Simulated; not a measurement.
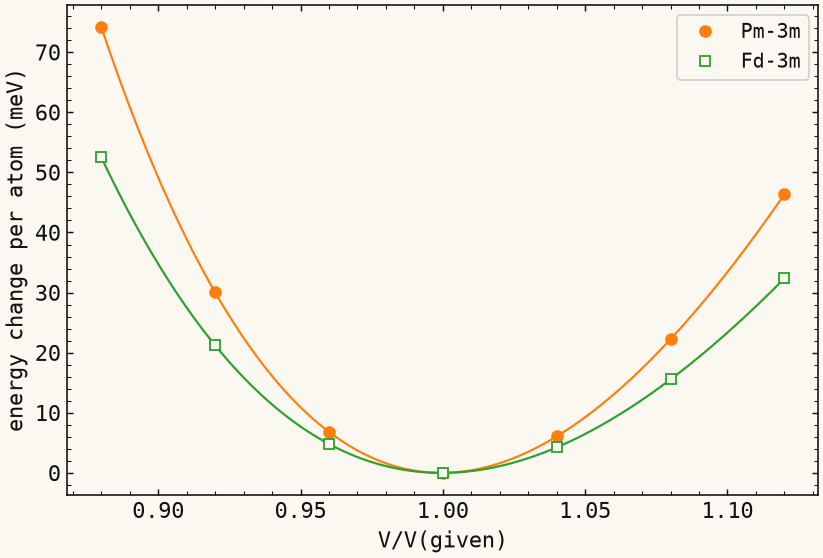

The picture above shows the energy change per atom against V/V(given), with one curve for each structure, for Cu. Each energy curve has its own zero, so the curves don't rank the structures.

Method: plane-wave DFT, scalar-relativistic PAW made under PBE with cores redone for the functional, no dispersion; the given relaxed cell is scaled uniformly, energy at zero smearing counts from the unscaled cell, pressure at the given Fermi-Dirac smearing is positive in compression. Level: RPBE, no spin polarisation.

- wave cutoff: 420 eV
- smearing width: 0.1 eV

Settings that differ: Pm-3m: k mesh 14×14×14; Fd-3m: k mesh 11×11×11; V(given) differs: Pm-3m 14.51 Å³/atom, Fd-3m 20.18 Å³/atom.

Tabulate the plotted points.

Pm-3m:
```json
{"V/V(given)": "0.88", "energy change per atom (meV)": "74.16"}
{"V/V(given)": "0.92", "energy change per atom (meV)": "30.02"}
{"V/V(given)": "0.96", "energy change per atom (meV)": "6.81"}
{"V/V(given)": "1.00", "energy change per atom (meV)": "0.00"}
{"V/V(given)": "1.04", "energy change per atom (meV)": "6.07"}
{"V/V(given)": "1.08", "energy change per atom (meV)": "22.25"}
{"V/V(given)": "1.12", "energy change per atom (meV)": "46.34"}
```

Fd-3m:
```json
{"V/V(given)": "0.88", "energy change per atom (meV)": "52.50"}
{"V/V(given)": "0.92", "energy change per atom (meV)": "21.22"}
{"V/V(given)": "0.96", "energy change per atom (meV)": "4.80"}
{"V/V(given)": "1.00", "energy change per atom (meV)": "0.00"}
{"V/V(given)": "1.04", "energy change per atom (meV)": "4.24"}
{"V/V(given)": "1.08", "energy change per atom (meV)": "15.55"}
{"V/V(given)": "1.12", "energy change per atom (meV)": "32.35"}
```

Cost: 14 timed runs behind this (RPBE equation of state) took 0.93 to 1.9 s of wall time each (median 1.2 s), on 2 threads of Intel Xeon Platinum 8259CL (Skylake/Cascade Lake) or Intel Xeon Platinum 8375C (Ice Lake). Launch command of the longest: `dft run input.yaml --threads 2 --pin off --max-ram 5120MiB --backend cpu --events-out ev --progress --plain --runs-dir out`. The hosts were shared with other jobs. The program was a development build.
